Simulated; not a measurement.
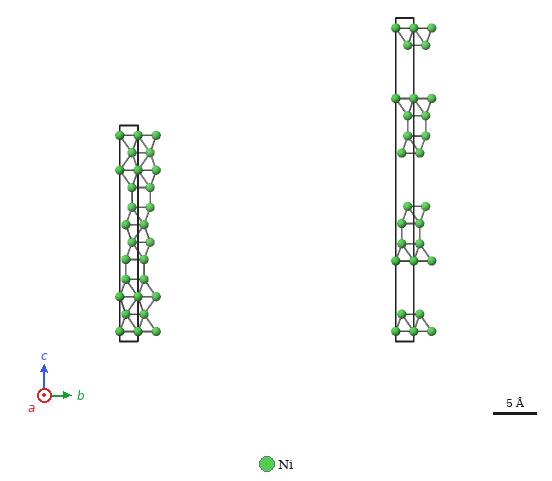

Two geometries of crystalline Ni (built on the C_166 type), drawn at one scale. One is the start of a relaxation, the other its converged end. Style: ball-and-stick. Shown: the conventional cell (3 times the calculation's cell), repeated 1 × 2 × 1 with one cell outlined, along the a axis. Lengths and directions refer to the drawn axes.

These are results of an electronic-structure code, DFT PBE, scalar-relativistic, plane waves, PAW, not measurements. (plane-wave cutoff 420 eV; k-point mesh 21 × 21 × 21; occupations gaussian; smearing width 0.1 eV; collinear spin; cell and atoms relaxed; force threshold 0.01 eV/Å; at most 80 steps)

> Which geometry has the lower energy?

The left one is the relaxed one. Case: C type (R-3m, No. 166). The energy falls by 312 meV per atom in 15 accepted moves (16 points after the start). Largest force component: 0.048 eV/Å at the start, 0.0031 eV/Å at the end. The pressure goes from 0.43 to 0.04 GPa. The SCF was repeated once at an unchanged geometry on a basis and grid sized afresh for the cell, which shifted the energy by 1.3 meV per atom at most. The largest moves relative to the cell, 1.06 Å, are those of Ni atoms. The drawn cell changes as follows: a = b 2.435 → 2.469 Å (+1.4 %), c 38.014 → 25.386 Å (−33.2 %); the volume changes by −31.3 %. Some distances before and after: Ni–Ni 6.418 → 2.507 Å, Ni–Ni 2.371 → 2.331 Å, Ni–Ni 2.435 → 2.469 Å, Ni–Ni 2.460 → 2.484 Å. New near contacts form: Ni–Ni (6.42 → 2.51 Å). The space group stays R-3m (No. 166).

Run time: the PBE cell relaxation behind this (4 atoms in its input) took 40 min of wall time on 4 threads (processor not recorded). The program was a development build.
